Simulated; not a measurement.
# ZrS: a changed input and its effect

System: ZrS (Fm-3m, 2 atoms in the cell).
Method of run A: DFT PBE, scalar-relativistic, plane waves, PAW, no spin polarisation.

Text and figures count atoms from 1; the logs count them from 0 in places.

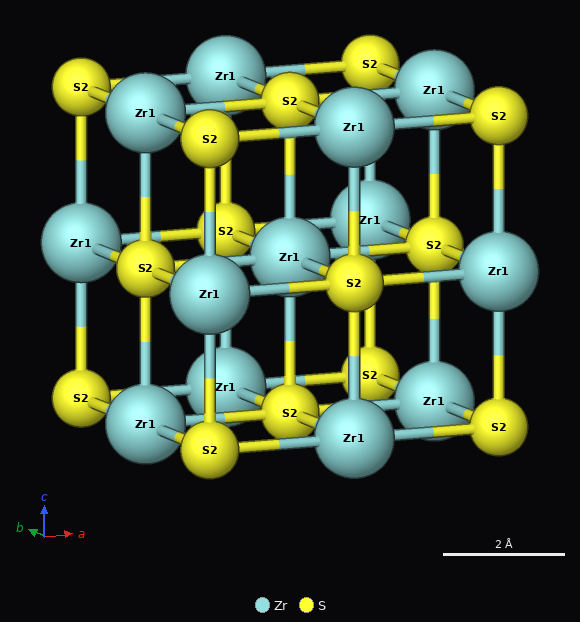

Fig. 1: The structure as given in the input (ball-and-stick view of the cell 4 times as large as that of the calculation, set on its symmetry axes, seen slightly off an axis; atoms are numbered from 1 in the order of the input). An atom can appear more than once, as a periodic image.

Input, run A:
```yaml
crystal:
  lattice:
    - [0.0, 2.6250004535, 2.6250004535]
    - [2.6250004535, 0.0, 2.6250004535]
    - [2.6250004535, 2.6250004535, 0.0]
  atoms:
    - { symbol: Zr, position: [0.5, 0.5, 0.5] }
    - { symbol: S, position: [0.0, 0.0, 0.0] }
basis:
  ecutwfc: 420
  ecutrho_ratio: 4
kpoints:
  mp_grid: { grid: [8, 8, 8] }
hamiltonian:
  xc: pbe
scf:
  occupations: { method: gaussian, width: 0.05 }
output:
  forces: true
  stress: true
  eigenvalues: true
```

Command:
```bash
dft run input.yaml --threads 4 --pin off --max-ram 8192MiB --backend cpu --events-out ev --progress --plain --runs-dir out
```

Hardware: 4 threads of Arm Neoverse V2, 24 GiB of memory available, shared host.

Output, shortened to warnings, some set-up lines, iterations and results (run A):
```
Basis set: ecut = 420 eV, 725 PW (Γ), exchange–correlation on 50×50×50 points (8 copies of the dense FFT grid, shifted against one another)
Symmetry: 48 space group operations
k-points: 29 of 512
Initial density: superposition of atomic densities (neutral atoms: chi_scale 0, normalization atom), corrected by the library's trained network
[...]
SCF iter   1: F=—  HF=-5088.680003 eV  |F-HF|=—  |Δ(HF+E_count)|=         —  Δρ=1.09e-3  dr2=1.37e-4  ethr=1.77e-3  ⟨swp⟩=5.2  Hψ=4701  notcnv=0
SCF iter   2: F=—  HF=-5088.678204 eV  |F-HF|=—  |Δ(HF+E_count)|=   1.80e-3  Δρ=7.14e-4  dr2=1.32e-4  ethr=7.61e-7  ⟨swp⟩=2.2  Hψ=1006  notcnv=0  defer=18
SCF iter   3: F=—  HF=-5088.678311 eV  |F-HF|=—  |Δ(HF+E_count)|=   1.07e-4  Δρ=1.98e-4  dr2=7.01e-6  ethr=7.34e-7  ⟨swp⟩=2.9  Hψ=678  notcnv=0  defer=18
SCF iter   4: F=—  HF=-5088.678314 eV  |F-HF|=—  |Δ(HF+E_count)|=   2.46e-6  Δρ=8.31e-5  dr2=2.91e-6  ethr=3.89e-8  ⟨swp⟩=2.0  Hψ=571  notcnv=0  defer=18
SCF iter   5: F=—  HF=-5088.678313 eV  |F-HF|=—  |Δ(HF+E_count)|=   9.64e-7  Δρ=3.49e-5  dr2=5.09e-7  ethr=1.62e-8  ⟨swp⟩=2.0  Hψ=591  notcnv=0  defer=18
SCF iter   6: F=-5088.678313 eV  HF=-5088.678313 eV  |F-HF|=5.82e-8  |Δ(HF+E_count)|=   1.61e-7  Δρ=1.45e-5  dr2=8.90e-8  ethr=5.56e-10  ⟨swp⟩=5.6  Hψ=2198  notcnv=0
SCF 1 converged in 6 iterations: F = -5088.678313 eV  dr2 = 8.90e-8
SCF converged after 6 iterations
Free energy (F): -5088.678313 eV
Harris-Foulkes:  -5088.678313 eV  (|F-HF|=5.82e-8)
Internal energy: -5088.676606 eV  (E = F + TS)
E sigma→0 (E₀):  -5088.677459 eV
Entropy (-TS):   -0.001707 eV (-0.854 meV/atom)
Fermi energy:    14.682453 eV
--- Per-component energies (eV) ---
  E_band       = -72.322989
  E_kinetic    = 444.413913
  E_local      = -699.343137  (includes V_loc(G=0)·N_el)
  E_nonlocal   = 107.782390
  E_hartree    = 220.739195
  E_xc         = -260.864873
  E_vxc        = -281.355039  (∫ρ·V_xc dr)
  E_paw        = -3554.424888  (= ΣΔE_a)
  E_vpaw       = -85.293839  (= ΣTr[D̂ρ^β])
  E_aug_tail   = 0.000026  (compensation charges beyond the density's cutoff)
  E_ewald      = -1346.979234
  E_smearing   = -0.001707  (= −TS)
  E_closure    = 0.000000  (closes the sum)
  Σ components = -5088.678313   (vs F -5088.678313, Δ=0.00e0)
--- Forces (eV/Å), atoms counted from 1 ---
  atom   1  Zr     0.00000000    -0.00000000    -0.00000000
  atom   2  S     -0.00000000     0.00000000    -0.00000000
  max |Σ_I F_I| component: 2.34e-29 eV/Å
--- Stress (GPa, compression-positive) ---
       -1.777331      -0.000000       0.000000
        0.000000      -1.777331       0.000000
        0.000000       0.000000      -1.777331
  P = ⅓ Tr σ = -1.7773 GPa (-17.773 kbar)
```

For run B the input was changed thus:
```diff
+  xc_grid: 3
+  hubbard: { sites: [{ species: Zr, l: d, u_eff: 4.0 }], double_counting: fll }
-  eigenvalues: true
```

How does run B compare with run A?

The total energies belong to different models, so their difference says nothing on which is more stable or more accurate. The pressure goes from −1.78 to 2.86 GPa. The SCF takes 7 iterations against 6. The two runs start from different initial densities, which also moves the count.

Output, shortened to warnings, some set-up lines, iterations and results (run B):
```
Basis set: ecut = 420 eV, 725 PW (Γ), exchange–correlation on 75×75×75 points (27 copies of the dense FFT grid, shifted against one another)
Symmetry: 48 space group operations
k-points: 29 of 512
Initial density: superposition of atomic densities (chi_scale 0.1, normalization cell, long waves kept (reshape's long-wave potential 0.00 eV rms))
[...]
SCF iter   1: F=—  HF=-5084.044233 eV  |F-HF|=—  |Δ(HF+E_count)|=         —  Δρ=2.02e-2  dr2=6.44e-2  ethr=3.66e-4  ⟨swp⟩=1.3  Hψ=5351  notcnv=0
SCF iter   2: F=—  HF=-5084.271751 eV  |F-HF|=—  |Δ(HF+E_count)|=   2.28e-1  Δρ=1.04e-2  dr2=1.48e-2  ethr=3.58e-4  ⟨swp⟩=2.0  Hψ=711  notcnv=0
SCF iter   3: F=—  HF=-5084.372450 eV  |F-HF|=—  |Δ(HF+E_count)|=   1.01e-1  Δρ=1.59e-3  dr2=8.97e-4  ethr=8.25e-5  ⟨swp⟩=2.7  Hψ=960  notcnv=0  defer=53
SCF iter   4: F=—  HF=-5084.372617 eV  |F-HF|=—  |Δ(HF+E_count)|=   1.67e-4  Δρ=9.28e-4  dr2=5.39e-4  ethr=4.98e-6  ⟨swp⟩=2.0  Hψ=613  notcnv=0  defer=53
SCF iter   5: F=—  HF=-5084.372483 eV  |F-HF|=—  |Δ(HF+E_count)|=   1.34e-4  Δρ=2.57e-4  dr2=3.25e-5  ethr=3.00e-6  ⟨swp⟩=2.0  Hψ=569  notcnv=0  defer=53
SCF iter   6: F=—  HF=-5084.372482 eV  |F-HF|=—  |Δ(HF+E_count)|=   7.34e-7  Δρ=6.43e-5  dr2=1.16e-6  ethr=1.81e-7  ⟨swp⟩=2.3  Hψ=582  notcnv=0  defer=53
SCF iter   7: F=-5084.372483 eV  HF=-5084.372483 eV  |F-HF|=1.98e-8  |Δ(HF+E_count)|=   1.02e-6  Δρ=1.05e-5  dr2=2.17e-8  ethr=5.56e-10  ⟨swp⟩=3.0  Hψ=1734  notcnv=0
SCF 1 converged in 7 iterations: F = -5084.372483 eV  dr2 = 2.17e-8
SCF converged after 7 iterations
Free energy (F): -5084.372483 eV
Harris-Foulkes:  -5084.372483 eV  (|F-HF|=1.98e-8)
Internal energy: -5084.370531 eV  (E = F + TS)
E sigma→0 (E₀):  -5084.371507 eV
Entropy (-TS):   -0.001953 eV (-0.976 meV/atom)
Fermi energy:    15.095935 eV
--- Per-component energies (eV) ---
  E_band       = -71.837903
  E_kinetic    = 444.543206
  E_local      = -697.159194  (includes V_loc(G=0)·N_el)
  E_nonlocal   = 107.413417
  E_hartree    = 218.955202
  E_xc         = -261.150558
  E_vxc        = -281.678455  (∫ρ·V_xc dr)
  E_hubbard    = 4.222369  (on-site DFT+U / exact-exchange correction)
  E_vhub       = 2.146833  (the Hubbard potential's part of the band-sum identity)
  E_paw        = -3554.215764  (= ΣΔE_a)
  E_vpaw       = -85.011306  (= ΣTr[D̂ρ^β])
  E_aug_tail   = 0.000026  (compensation charges beyond the density's cutoff)
  E_ewald      = -1346.979234
  E_smearing   = -0.001953  (= −TS)
  E_closure    = -0.000000  (closes the sum)
  Σ components = -5084.372483   (vs F -5084.372483, Δ=0.00e0)
--- Forces (eV/Å), atoms counted from 1 ---
  atom   1  Zr     0.00000000     0.00000000     0.00000000
  atom   2  S     -0.00000000     0.00000000    -0.00000000
  max |Σ_I F_I| component: 3.44e-29 eV/Å
--- Stress (GPa, compression-positive) ---
        2.864575       0.000000      -0.000000
        0.000000       2.864575       0.000000
        0.000000       0.000000       2.864575
  P = ⅓ Tr σ = 2.8646 GPa (28.646 kbar)
Occupation matrices written to [file]
```

The two runs side by side:

| quantity | run A | run B |
| --- | --- | --- |
| outcome | converged | converged |
| free energy per atom (eV) | −2544.3392 | −2542.1862 |
| energy per atom, smearing taken to zero (eV) | −2544.3387 | −2542.1858 |
| gap on the mesh (eV) | 0.00 | – |
| pressure (GPa) | −1.78 | 2.86 |
| largest force (eV/Å) | 0.000 | 0.000 |
| SCF iterations | 6 | 7 |
| irreducible k-points | 29 | 29 |
| plane waves at Γ | 725 | 725 |

Cost: of two timed runs behind this (inputs of 2 atoms), the shorter took 0.46 s of wall time and the longer 0.69 s, on 4 threads of Arm Neoverse V2. Of these: PBE single point, 0.46 s. The machines were shared, and the program was a development build.
